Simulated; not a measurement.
Input file:

```
crystal:
  lattice:
    - [3.03648264, 0.0, 0.0]
    - [-1.51824132, 2.62967111, 0.0]
    - [0.0, 0.0, 4.89847671]
  atoms:
    - { symbol: Cr, position: [0.0, 0.0, 0.0], spin: 3.0 }
    - { symbol: F, position: [0.3333333333, 0.6666666667, 0.252] }
    - { symbol: F, position: [0.6666666667, 0.3333333333, 0.748] }
hamiltonian:
  xc: pbesol
  pseudopotentials: { kind: paw }
magnetization:
  spin_polarized: true
kpoints:
  mp_grid: { grid: [7, 7, 5] }
  band_path:
    path:
      - [[0.0, 0.0, 0.0], [0.5, 0.0, 0.0], [0.3333333333, 0.3333333333, 0.0], [0.0, 0.0, 0.0], [0.0, 0.0, 0.5], [0.5, 0.0, 0.5], [0.3333333333, 0.3333333333, 0.5], [0.0, 0.0, 0.5]]
      - [[0.5, 0.0, 0.5], [0.5, 0.0, 0.0]]
      - [[0.3333333333, 0.3333333333, 0.0], [0.3333333333, 0.3333333333, 0.5]]
    npoints: 14
scf:
  occupations: { method: fermi_dirac, width: 0.05 }
  n_extra_bands: 7
output:
  forces: true
  stress: true
  eigenvalues: true
  fatbands: false
  write_density: true
  write_potential: true
  elf: true
  volumetric_format: npy
```

Run with:

```sh
dft run input.yaml --threads 2 --pin off --max-ram 5632MiB --backend cpu --events-out ev --progress --plain --runs-dir out
```

Below, planes, directions and counts refer to the conventional cell (a = 3.04 Å, b = 3.04 Å, c = 4.90 Å, α = 90.00°, β = 90.00°, γ = 120.00°).

Space group P-3m1; a generated structure, not necessarily the stable one; built by placing these elements on a known structure type; not relaxed (largest force 1.3 eV/Å); computed pressure about −3 GPa in this cell; spin-polarised.

The calculation used an electronic-structure code, Kohn-Sham DFT of a periodic cell, PBEsol, built-in PAW.

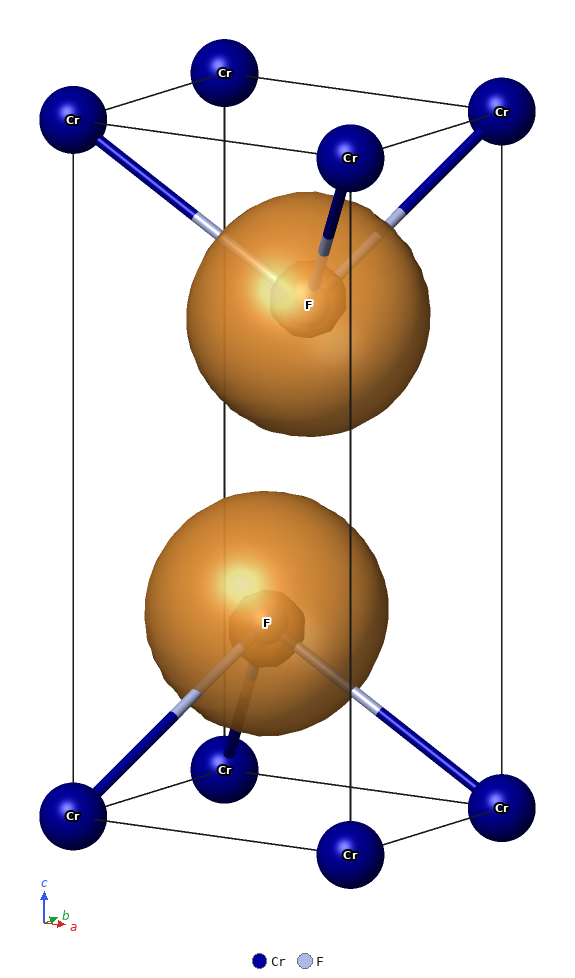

CrF₂. Isosurface of the ELF at 0.65 (orange), seen slightly off an axis. Only the valence region is drawn (cores and ρ < 0.01 e/Å³ removed). Sticks mark near contacts.

Core electrons are frozen (PAW), and the valence fields are smoothed inside the atomic spheres.

Q: What do the ELF domains correspond to?

A: The ELF exceeds this value in two regions wrapped around F (the valence shell of each), counted in one cell of 3 atoms. Regions shared between cells count once. Profiles from the grid: Cr–F (2.14 Å): the ELF peaks at about 0.80 in the valence shell of F, 0.6 Å from its nucleus, and is about 0.10 at the midpoint: no shared electron pair shows on this line.

Q: Metal or insulator at this level of theory?

A: It has no gap at the Fermi level in this calculation; for some compounds with open d or f shells that is a failure of the functional, or of the magnetic order tried, and not a property.

Time and hardware: the PBEsol band structure behind this (3 atoms in its input) took 3.7 s on 2 threads of Arm Neoverse V2, with a peak memory of 0.34 GiB. The host was shared with other jobs. The program was a development build.
